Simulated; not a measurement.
System: SiC, space group P6_3mc (No. 186) (cell built by us, not taken from a database).

Input file:
```
crystal:
  lattice:
    - [3.0780063043, 0.0, 0.0]
    - [-1.5390031522, 2.6656316525, 0.0]
    - [0.0, 0.0, 10.0763626995]
  atoms:
    - { symbol: Si, position: [0.0, 0.0, -0.0001542704] }
    - { symbol: Si, position: [0.3333333333, 0.6666666667, 0.249909131] }
    - { symbol: Si, position: [0.0, 0.0, 0.4998457296] }
    - { symbol: Si, position: [0.6666666667, 0.3333333333, 0.749909131] }
    - { symbol: C, position: [0.0, 0.0, 0.1872989565] }
    - { symbol: C, position: [0.3333333333, 0.6666666667, 0.437946183] }
    - { symbol: C, position: [0.0, 0.0, 0.6872989565] }
    - { symbol: C, position: [0.6666666667, 0.3333333333, 0.937946183] }
kpoints:
  mp_grid: { grid: [9, 9, 2] }
hamiltonian:
  xc: pbesol
scf:
  occupations: { method: fixed }
phonons:
  method: dfpt
  dielectric: true
  qpoints: [[0, 0, 0]]
  rigid_motions: translations
```

Command:
```bash
dft run input.yaml --threads 4 --pin off --max-ram 7372MiB --backend cpu --events-out ev --progress --plain --runs-dir out
```

Computed with an electronic-structure code: perturbation theory at the zone centre of a relaxed insulator, optical modes (intensities summed over a level), dielectric tensors and Born charges, a negative frequency is imaginary, spin-unpolarised plane waves. Level: PBEsol.

periodic directions 3; potentials PAW; wave cutoff 420 eV; k mesh 9×9×2.

What does the calculation give for the infrared spectrum of the zone-centre phonons?

The strongest infrared line is at 788.6 cm⁻¹, followed by 773.4 (53 % of it).

```
frequency (cm⁻¹)  degeneracy  infrared ((debye/Å)²/amu)
           188.4           2                          0
           196.3           2                          0
           253.9           2                      0.003
           394.0           1                          0
           402.1           1                          0
           598.8           1                      0.164
           761.1           2                      0.089
           769.4           2                          0
           773.4           1                       85.2
           777.4           2                          0
           788.6           2                        160
           824.7           1                      0.391
           898.5           1                          0
           907.4           1                          0
```

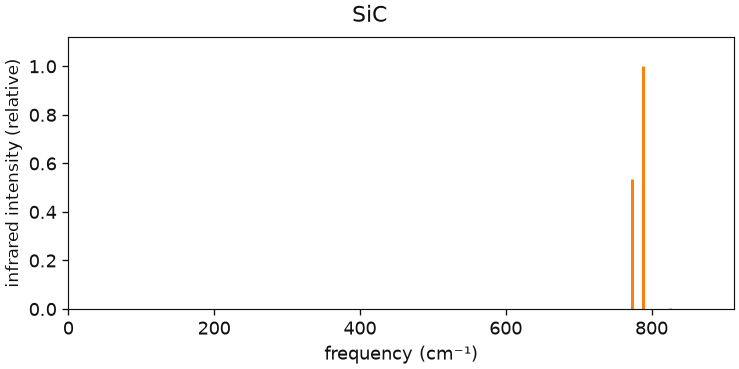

The spectrum is scaled to its strongest line. These are zero-field (TO) frequencies; inactive modes don't show.

Limits of the calculation: response not fully shown to be converged on the k mesh.

Run time: the PBEsol phonon run behind this needed 51 s (wall time) on 4 threads of Intel Xeon Platinum 8375C (Ice Lake), with a peak memory of 1 GiB. The host was shared, so the time is rough. The program was a development build.
